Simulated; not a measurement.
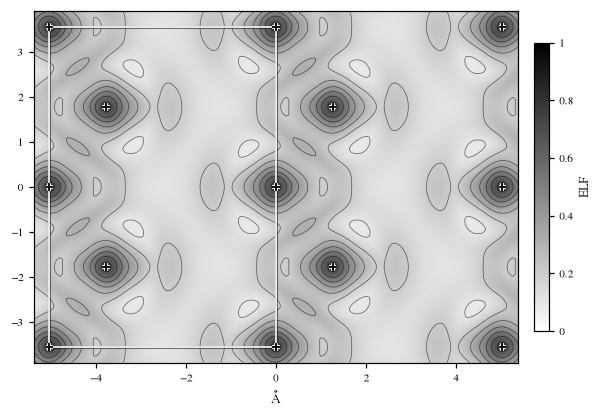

The ELF on a plane through atoms (crosses mark nuclei in the plane).

Method: DFT, r2SCAN0, plane waves (500 eV) with PAW, scalar-relativistic.

Candidates:
A. Te, a = 7.14 Å, b = 7.14 Å, c = 7.14 Å, α = 90.00°, β = 90.00°, γ = 90.00°. Space group Fd-3m; set up as Te, diamond; a generated structure, not necessarily the stable one.
B. Ni, a = 5.03 Å, b = 5.03 Å, c = 5.03 Å, α = 90.00°, β = 90.00°, γ = 90.00°. Space group Fd-3m; set up as Ni, diamond; a generated structure, not necessarily the stable one; spin-polarised.

Question: Which candidate gave the map?

Answer: Candidate B: Ni on the (011) plane of the conventional cell, which holds Ni. Ni–Ni (2.18 Å): the ELF is about 0.30 at the midpoint.

Time and hardware: of two timed runs behind this (inputs of 2 atoms), the shorter took 7.6 s of wall time and the longer 56 s, on 4 threads of Arm Neoverse V1. The hosts were shared with other jobs. The program was a development build.
